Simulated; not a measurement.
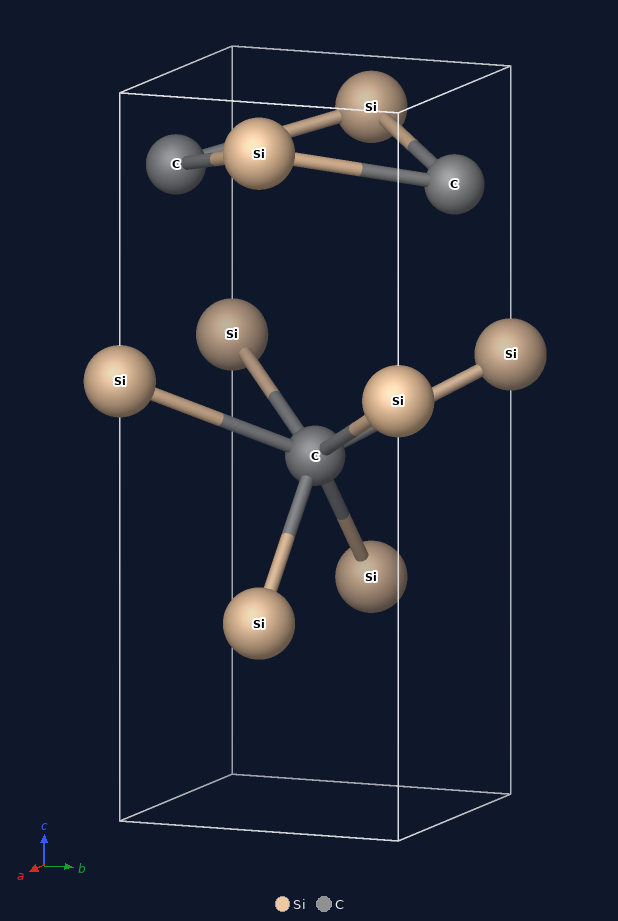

Crystal structure, ball-and-stick style, seen slightly off an axis. The parallelepiped is the conventional unit cell. Cell: a = 2.74 Å, b = 2.82 Å, c = 6.90 Å, α = 90.00°, β = 90.00°, γ = 90.00°.

The initial geometry was a structure type filled with these elements by a generator (whether the compound takes this form wasn't checked). Earlier steps of the study may have refined or changed the cell and positions. A calculation with the program used it as input.

Q: What structure is drawn here?

A: The material is Si3C2. The space group is Pmm2 (No. 25); the lattice is primitive orthorhombic. The cell comprises 1 formula unit: 3 Si, 2 C. Neighbours within bonding distance: Si 3 to 5 (mean 4.0) and C 4 to 6 (mean 5.0).

Theory: DFT PBE, scalar-relativistic, plane waves, PAW. Numerical settings: plane waves to 420 eV, k-point mesh 14×14×6, Gaussian smearing of 0.1 eV, no spin polarisation.

Q: Classify it as metallic or gapped, with the value.

A: No gap: in this calculation bands cross the Fermi level.

Q: What charge does Bader's analysis assign to each element?

A: Si +1.04 to +2.09 e; C -2.56 to -2.40 e.

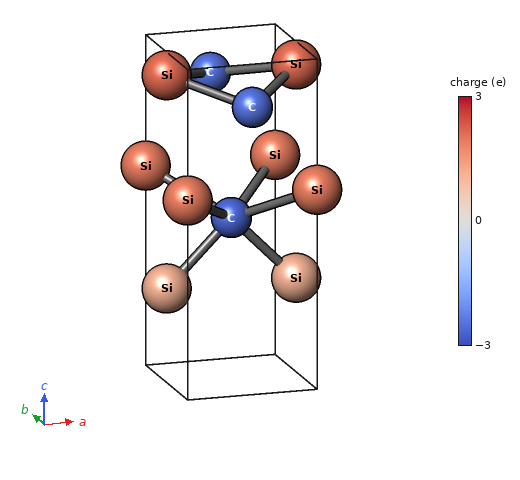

The atoms coloured by those charges. The run's cell of 5 atoms is drawn.

Q: Are forces and stress small enough to call this relaxed?

A: Yes. All forces vanish to within 0.01 eV/Å. The pressure is 0.0 GPa, close to zero.

Cost: the PBE single point behind this (5 atoms in its input) needed 3.4 min of wall time on one thread of Arm Neoverse N1, with a peak memory of 0.54 GiB. Command: `dft run input.yaml --threads 1 --pin off --max-ram 2560MiB --backend cpu --events-out ev --progress --plain --runs-dir out`. The host was shared, and the program was a development build.
